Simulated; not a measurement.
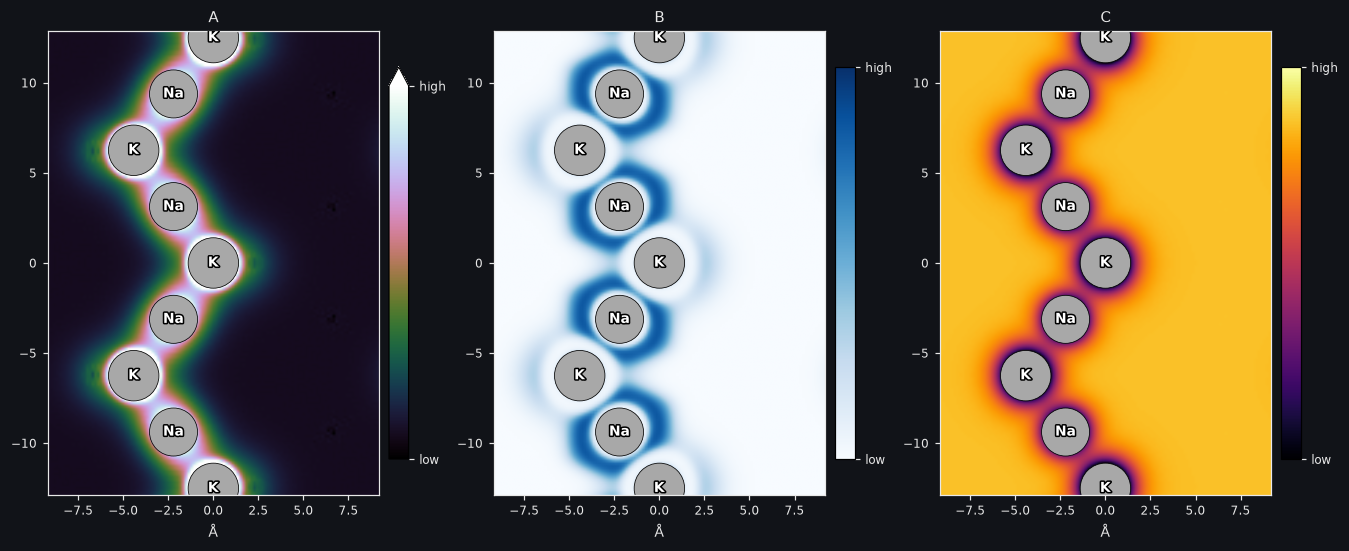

KNa2: 3 fields on the (011) plane of the conventional cell, with unlabelled colour scales. Grey discs cover the atomic cores.

Space group Fd-3m; started from the beta-cristobalite_227 prototype, which need not be the ambient phase.

Computed with DFT PBE, scalar-relativistic, plane waves, PAW.

```yaml
crystal:
  lattice:
    - [17.69291, 0.00000, 0.00000]
    - [0.00000, 17.69291, 0.00000]
    - [0.00000, 0.00000, 17.69291]
  atoms:
    - { symbol: K, position: [0.50000, 0.00000, 0.00000] }
    - { symbol: K, position: [0.00000, 0.50000, 0.00000] }
    - { symbol: K, position: [0.00000, 0.00000, 0.50000] }
    - { symbol: K, position: [0.50000, 0.50000, 0.50000] }
    - { symbol: K, position: [0.75000, 0.25000, 0.25000] }
    - { symbol: K, position: [0.25000, 0.75000, 0.25000] }
    - { symbol: K, position: [0.25000, 0.25000, 0.75000] }
    - { symbol: K, position: [0.75000, 0.75000, 0.75000] }
    - { symbol: Na, position: [0.62500, 0.12500, 0.12500] }
    - { symbol: Na, position: [0.12500, 0.62500, 0.12500] }
    - { symbol: Na, position: [0.12500, 0.12500, 0.62500] }
    - { symbol: Na, position: [0.62500, 0.62500, 0.62500] }
    - { symbol: Na, position: [0.62500, 0.37500, 0.37500] }
    - { symbol: Na, position: [0.12500, 0.87500, 0.37500] }
    - { symbol: Na, position: [0.12500, 0.37500, 0.87500] }
    - { symbol: Na, position: [0.62500, 0.87500, 0.87500] }
    - { symbol: Na, position: [0.87500, 0.37500, 0.12500] }
    - { symbol: Na, position: [0.37500, 0.87500, 0.12500] }
    - { symbol: Na, position: [0.37500, 0.37500, 0.62500] }
    - { symbol: Na, position: [0.87500, 0.87500, 0.62500] }
    - { symbol: Na, position: [0.87500, 0.12500, 0.37500] }
    - { symbol: Na, position: [0.37500, 0.62500, 0.37500] }
    - { symbol: Na, position: [0.37500, 0.12500, 0.87500] }
    - { symbol: Na, position: [0.87500, 0.62500, 0.87500] }
```

The panels show electron localisation function, electrostatic potential energy of an electron and valence pseudo-density in some order. Assign them.

Answer. Panel A: valence pseudo-density. Panel B: electron localisation function. Panel C: electrostatic potential energy of an electron (low next to the atoms, rising into the space between them). From the grid: K–Na (3.83 Å): ρ at the midpoint is about 0.03 e/Å³; the ELF is about 0.25 at the midpoint; no localised pair shows between them.

The PBE cell relaxation behind this (6 atoms in its input) needed 66 s of wall time on one thread of Arm Neoverse V1, with a peak memory of 1.2 GiB. Launch command: `dft run input.yaml --threads 1 --pin off --max-ram 2560MiB --backend cpu --events-out ev --progress --plain --runs-dir out`. The host was shared, so the time is rough. The program was a development build.
